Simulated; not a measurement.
Consider ZnO.

```
CELL_PARAMETERS angstrom
5.35200 0.00000 0.00000
0.00000 5.43624 0.00000
0.00000 0.00000 3.07690
ATOMIC_POSITIONS crystal
Zn 0.25000 0.25000 0.25000
Zn 0.75000 0.75000 0.75000
Zn 0.75000 0.25000 0.25000
Zn 0.25000 0.75000 0.75000
O 0.00000 0.00000 0.50000
O 0.50000 0.50000 0.00000
O 0.50000 0.00000 0.00000
O 0.00000 0.50000 0.50000
```

Space group Imma; a structure generated by program, which may or may not match a known phase.

Method: DFT PBE, scalar-relativistic, plane waves, PAW.

Question: What will maps of the valence pseudo-density and electron localisation function show?

Answer: Zn–O (2.06 Å): ρ is about 0.5 e/Å³ halfway; the ELF peaks at about 0.80 in the valence shell of O, 0.6 Å from its nucleus, and is about 0.20 at the midpoint (no localised pair shows between them).

Question: Metal or insulator at this level of theory?

Answer: It has no gap at the Fermi level at this level of theory.

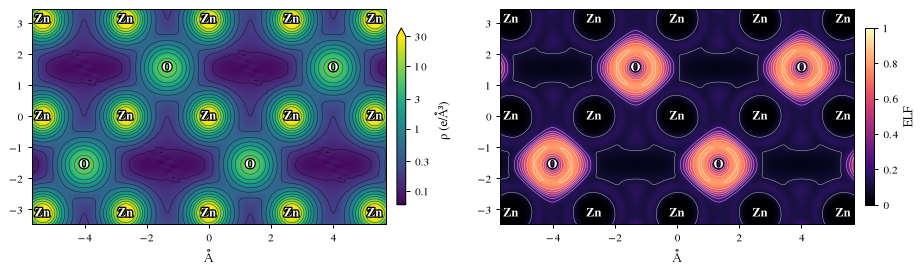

Computed valence pseudo-density and electron localisation function on the (011̄) plane of the conventional cell, in this order. 

Core electrons are frozen (PAW), and the valence fields are smoothed inside the atomic spheres.

The PBE cell relaxation behind this (4 atoms in its input) took 2.1 min (wall time) on one thread of Arm Neoverse V2, with a peak memory of 0.93 GiB. Launch command: `dft run input.yaml --threads 1 --pin off --max-ram 2560MiB --backend cpu --events-out ev --progress --plain --runs-dir out`. The host was shared with other jobs. The program was a development build.
